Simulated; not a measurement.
A periodic structure is given below.

```
La Mg
1.0
     7.49300    0.00000    0.00000
     0.00000    7.49300    0.00000
     0.00000    0.00000    7.49300
La Mg
4 12
Direct
  0.00000 0.00000 0.00000
  0.00000 0.50000 0.50000
  0.50000 0.00000 0.50000
  0.50000 0.50000 0.00000
  0.50000 0.00000 0.00000
  0.25000 0.75000 0.75000
  0.25000 0.25000 0.75000
  0.50000 0.50000 0.50000
  0.25000 0.25000 0.25000
  0.25000 0.75000 0.25000
  0.00000 0.00000 0.50000
  0.75000 0.75000 0.25000
  0.75000 0.25000 0.25000
  0.00000 0.50000 0.00000
  0.75000 0.25000 0.75000
  0.75000 0.75000 0.75000
```

### Describe what this structure looks like.

Composition: LaMg₃. Space group: Fm-3m (No. 225). Lattice: face-centred cubic. The arrangement is known as D0₃ (BiF₃ or Fe₃Al type). The cell comprises 4 formula units: 4 La, 12 Mg. The coordination shell of La holds eight Mg in a cubic arrangement at 3.24 Å. Mg takes two kinds of site: 4b with eight Mg in a cubic arrangement at 3.24 Å; 8c with four La and four Mg in a cubic arrangement (3.24 Å to La, 3.24 Å to Mg). The bonds build a three-dimensional framework.

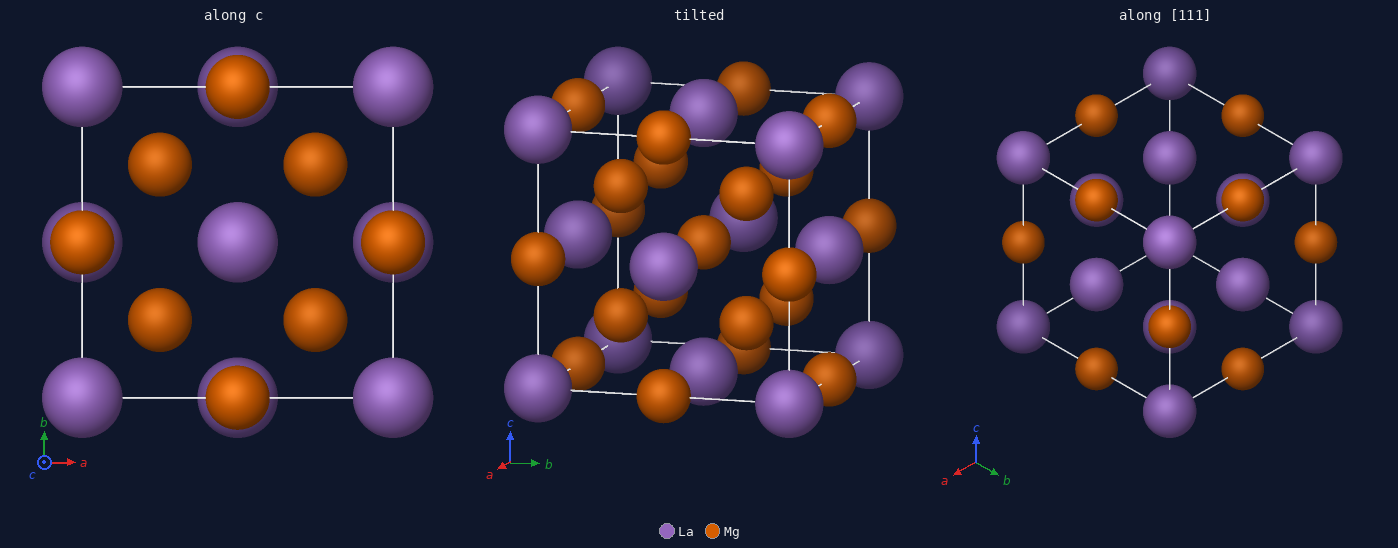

Structure drawing (spheres-only), viewed along the c axis, slightly off an axis and along [111]. Atoms at the boundary of the conventional unit cell (the box) are drawn once for each face, edge or corner they touch. Colours: lanthanum purple, magnesium orange.

Its origin is a structure type known for this compound. Earlier steps of the study may have refined or changed the cell and positions. It was run through an electronic-structure code as a DFT input.

Timing: the PBE single point behind this (4 atoms in its input) needed 0.61 s on 8 threads of Arm Neoverse V2, with a peak memory of 0.49 GiB. The command was `dft run input.yaml --threads 8 --pin off --max-ram 15360MiB --backend cpu --events-out ev --progress --plain --runs-dir out`. The host was shared, so the time is rough. The program was a development build.
